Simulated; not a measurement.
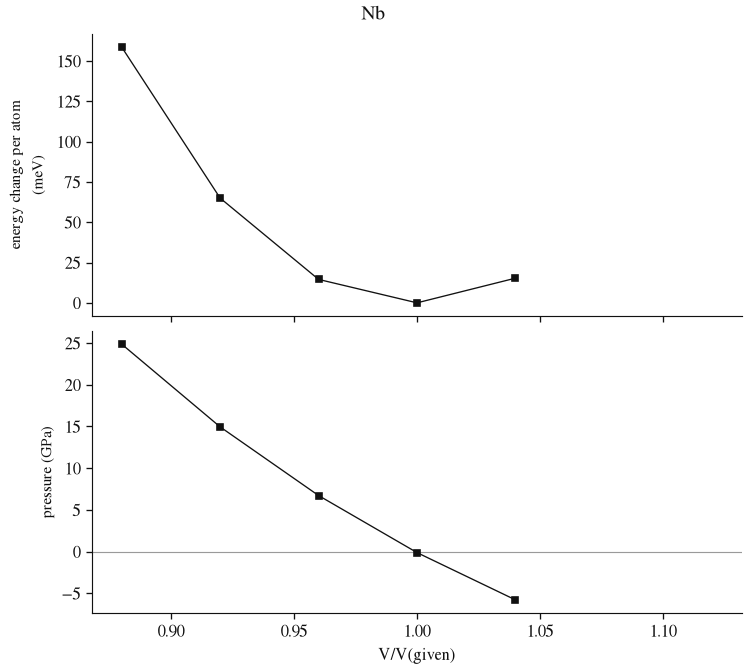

The figure shows the energy change per atom and pressure against V/V(given) for Nb, space group Fm-3m (No. 225).

Cell as given: a = 3.002 Å, b = 3.002 Å, c = 3.002 Å, α = 60.00°, β = 60.00°, γ = 60.00°; 1 atom.

Calculation: plane-wave DFT, scalar-relativistic PAW made under PBE with cores redone for the functional, no dispersion; the given relaxed cell is scaled uniformly, energy at zero smearing counts from the unscaled cell, pressure at the given Fermi-Dirac smearing is positive in compression. Level: RPBE, no spin polarisation.

wave cutoff 420 eV; smearing width 0.1 eV; k mesh 21×21×21.

V(given) is 19.12 Å³/atom.

The points at V/V(given) 1.08 and 1.12 are left out of the plot. What values does the calculation give there?

```tsv
V/V(given)	energy change per atom (meV)	pressure (GPa)
1.08	55	-10.48
1.12	116	-14.35
```

Time and hardware: 7 timed runs behind this (RPBE equation of state) needed 1.6 to 2.6 s of wall time each (median 2.2 s), on 2 threads (processor not recorded). The program was a development build.
